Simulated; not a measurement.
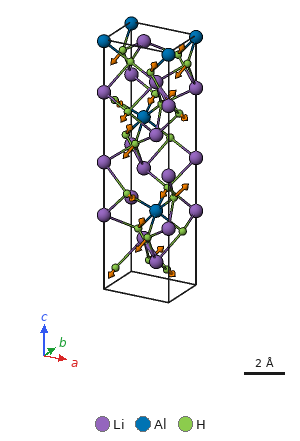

Normal modes of solid Li₃AlH₆ (a generated structure), at the zone centre. The optical levels lie at 209, 262 (×2), 313, 324 (×2), 339, 379 (×2), 599 (×2), 663, 743 (×2), 802, 868 (×3), 1039 (×2), 1068, 1236 (×2), 1360, 1378 (×2), 1559 cm⁻¹. One mode is drawn. The orange arrows are the displacements of the atoms (eigenvector over the root of the mass), of arbitrary overall length and sign. Style: ball-and-stick. Shown: the conventional cell (3 times the calculation's cell), slightly off an axis. Lengths and directions refer to the drawn axes.

The calculation used DFT PBE, scalar-relativistic, plane waves, PAW. (plane-wave cutoff 420 eV; k-point mesh 6 × 6 × 6; occupations fixed; no spin polarisation)

Frequencies are those without the non-analytic (LO–TO) term.

To which level does it belong?

The level at 1378 cm⁻¹. This is the E mode (doubly degenerate; one member of the set is drawn), optical level 16 of 17, counted from below (close levels taken together), infrared- and Raman-active by symmetry. The Li and Al atoms hardly move; it stretches short Al–H bonds (1.74 Å); the kinetic energy is shared as H 99 %, Al 1 %. Its infrared intensity is 48 (D/Å)²/amu for the set.

The PBE phonon run behind this took 5.3 min (wall time) on 4 threads of Arm Neoverse V1, with a peak memory of 0.97 GiB. Command: `dft run input.yaml --threads 4 --pin off --max-ram 8192MiB --backend cpu --events-out ev --progress --plain --runs-dir out`. The host was shared, and the program was a development build.
